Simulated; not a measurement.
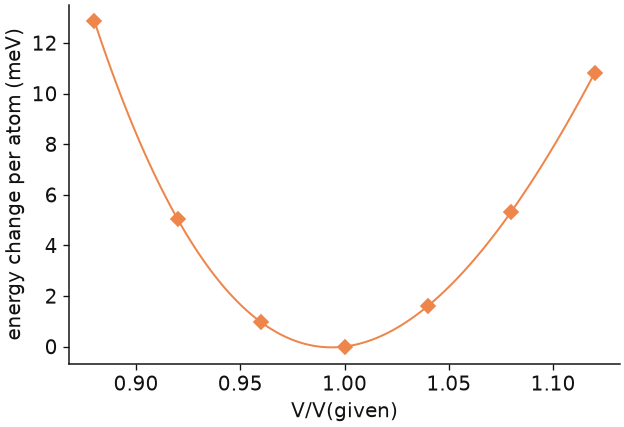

Plotted: energy change per atom against V/V(given) for Na, space group Pm-3m (No. 221).

Starting cell:
```yaml
crystal:
  lattice:
    - [3.29950, 0.00000, 0.00000]
    - [0.00000, 3.29950, 0.00000]
    - [0.00000, 0.00000, 3.29950]
  atoms:
    - { symbol: Na, position: [0.00000, 0.00000, 0.00000] }
```

Calculation: plane-wave DFT, scalar-relativistic PAW made under PBE with cores redone for the functional, no dispersion; the given relaxed cell is scaled uniformly, energy at zero smearing counts from the unscaled cell, pressure at the given Fermi-Dirac smearing is positive in compression. Level: LDA, no spin polarisation.

- wave cutoff: 420 eV
- smearing width: 0.1 eV
- k mesh: 11×11×11

V(given) is 35.92 Å³/atom.

From this curve and the settings, what does the calculation give for the pressure at the same points?

The pressure falls from 1.13 GPa at V/V(given) 0.88 to −0.68 GPa at 1.12, and changes sign near 1.00.

```tsv
V/V(given)	pressure (GPa)
0.88	1.13
0.92	0.67
0.96	0.29
1.00	-0.03
1.04	-0.29
1.08	-0.50
1.12	-0.68
```

Timing: 7 timed runs behind this took 0.63 to 0.72 s of wall time each (median 0.66 s), on 2 threads of Intel Xeon Platinum 8259CL (Skylake/Cascade Lake). Launch command: `dft run input.yaml --threads 2 --pin off --max-ram 5120MiB --backend cpu --events-out ev --progress --plain --runs-dir out`. The hosts were shared, so the times are rough. The program was a development build.
